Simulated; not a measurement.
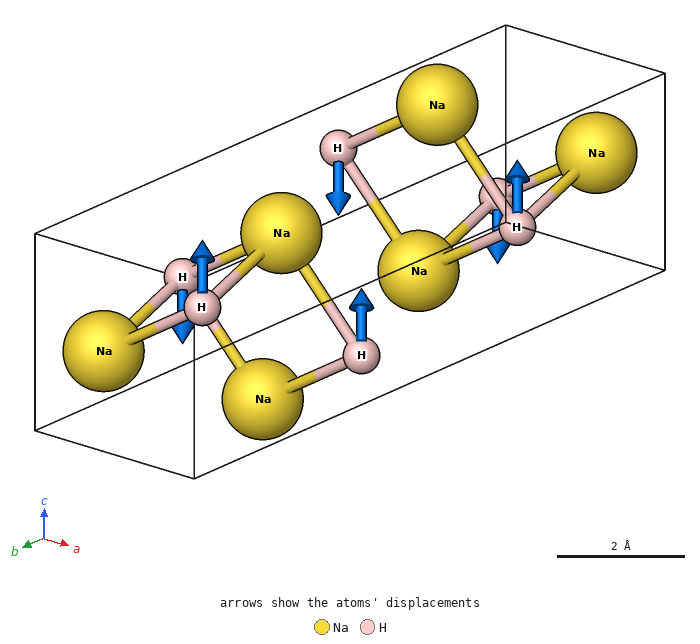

One vibrational mode of solid NaH (a generated structure) at the zone centre. The blue arrows are the displacements of the atoms (eigenvector over the root of the mass), of arbitrary overall length and sign. A ball-and-stick model of the conventional cell (2 times the calculation's cell), seen from a free direction. Lengths and directions refer to the drawn axes.

Theory: DFT PBE, scalar-relativistic, plane waves, PAW. Settings: plane-wave cutoff 420 eV; k-point mesh 8 × 8 × 8; occupations fixed; no spin polarisation.

Frequencies are those without the non-analytic (LO–TO) term.

**Give the symmetry, activity and frequency of this mode.**

This is the B₃g mode at 708 cm⁻¹, optical level 8 of 9, counted from below, Raman-active by symmetry. The Na atoms hardly move; all motion is along c; atoms of one kind move against one another, with no net shift of their sublattice; the kinetic energy is shared as H 99 %, Na 1 %.

Cost: the PBE phonon run behind this took 11 min on one thread of Arm Neoverse V1, with a peak memory of 1 GiB. Command: `dft run input.yaml --threads 1 --pin off --max-ram 3072MiB --backend cpu --events-out ev --progress --plain --runs-dir out`. The host was shared, so the time is rough. The program was a development build.
